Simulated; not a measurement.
Al$_{10}$Cu$_{9}$

Input

```
crystal:
  lattice:
    - [-2.027738, -5.862907, 0.034093]
    - [-2.044742, 2.011818, 5.52546]
    - [-4.20748, 3.884719, -5.617666]
  atoms:
    - { symbol: Al, position: [0.4959258246, 0.4966042217, 0.9982564428] }
    - { symbol: Al, position: [0.0042584704, 0.0014955578, 0.5036898679] }
    - { symbol: Al, position: [0.2025637535, 0.497398457, 0.6546567883] }
    - { symbol: Al, position: [0.6850469567, 0.0034367027, 0.1510618623] }
    - { symbol: Al, position: [0.8153270233, 0.4980986259, 0.3497363499] }
    - { symbol: Al, position: [0.3184423209, 0.007571854, 0.8361439847] }
    - { symbol: Al, position: [0.7974584309, 0.5608309808, 0.8086081644] }
    - { symbol: Al, position: [0.3125761048, 0.0719105947, 0.3204979315] }
    - { symbol: Al, position: [0.1897352845, 0.4283145463, 0.192386143] }
    - { symbol: Al, position: [0.6786768108, 0.9357801074, 0.6915790489] }
    - { symbol: Cu, position: [0.5026847426, 0.4983467665, 0.5005199058] }
    - { symbol: Cu, position: [0.0015324297, 0.9985576986, 0.9977602852] }
    - { symbol: Cu, position: [0.7545261894, 0.2674155355, 0.9905738956] }
    - { symbol: Cu, position: [0.2509403954, 0.762239003, 0.4888035003] }
    - { symbol: Cu, position: [0.2481064333, 0.740324253, 0.006637435] }
    - { symbol: Cu, position: [0.7487427986, 0.2342741743, 0.5119135494] }
    - { symbol: Cu, position: [0.055810026, 0.2773024128, 0.8290415571] }
    - { symbol: Cu, position: [0.5611438274, 0.7779595128, 0.3308622669] }
    - { symbol: Cu, position: [0.9408908628, 0.7251881301, 0.1698016546] }
basis:
  ecutwfc: 500
kpoints:
  mp_grid: { grid: [6, 6, 5] }
hamiltonian:
  xc: r2scan
scf:
  occupations: { method: gaussian, width: 0.1 }
  n_extra_bands: 9
output:
  forces: true
  stress: true
  eigenvalues: true
  populations: true
  dos:
    method: { smearing: { sigma: 0.1, scheme: gaussian } }
    projected: true
    de: 0.02
  write_density: true
  write_potential: true
  elf: true
  volumetric_format: npy
```

Run with:

```sh
dft run input.yaml --threads 4 --pin off --max-ram 9216MiB --backend cpu --events-out ev --progress --plain --runs-dir out
```

Below, planes, directions and counts refer to the conventional cell (a = 6.20 Å, b = 6.23 Å, c = 8.02 Å, α = 107.02°, β = 106.86°, γ = 101.14°).

Space group P1; a generated structure, not necessarily the stable one; computed without spin polarisation.

Theory: DFT r2SCAN, scalar-relativistic, plane waves, PAW.

### Predict the valence pseudo-density and electron localisation function between the atoms.

Al–Cu (2.34 Å): ρ at the midpoint is about 0.39 e/Å³; the ELF peaks at about 0.65 between the atoms.
Cu–Cu (2.43 Å): the density is about 0.35 e/Å³ at the midpoint; the ELF is about 0.25 at the midpoint; no localised pair shows between them.
Cu–Cu (2.48 Å): ρ is about 0.33 e/Å³ halfway; the ELF is about 0.25 at the midpoint (no localised pair shows between them).

### Metal or insulator at this level of theory?

It has no gap at the Fermi level at this level of theory.

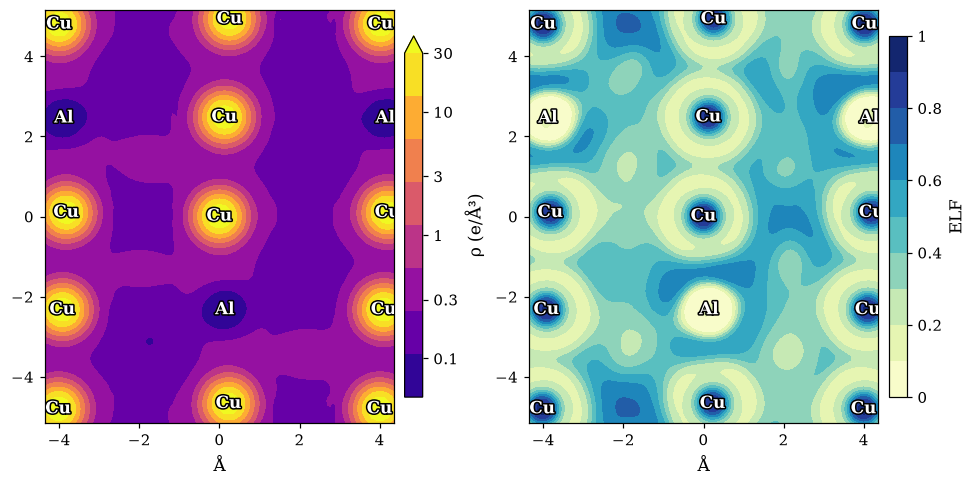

Computed valence pseudo-density and electron localisation function on the (110) plane of the conventional cell, in this order. 

The density is the valence pseudo-density of a PAW calculation; it isn't the true density close to the nuclei.

Timing: a run of the r2SCAN single point behind this (19 atoms in its input) took 4.1 min of wall time on 4 threads of Intel Xeon Platinum 8488C (Sapphire Rapids), with a peak memory of 3 GiB. The host was shared, and the program was a development build.
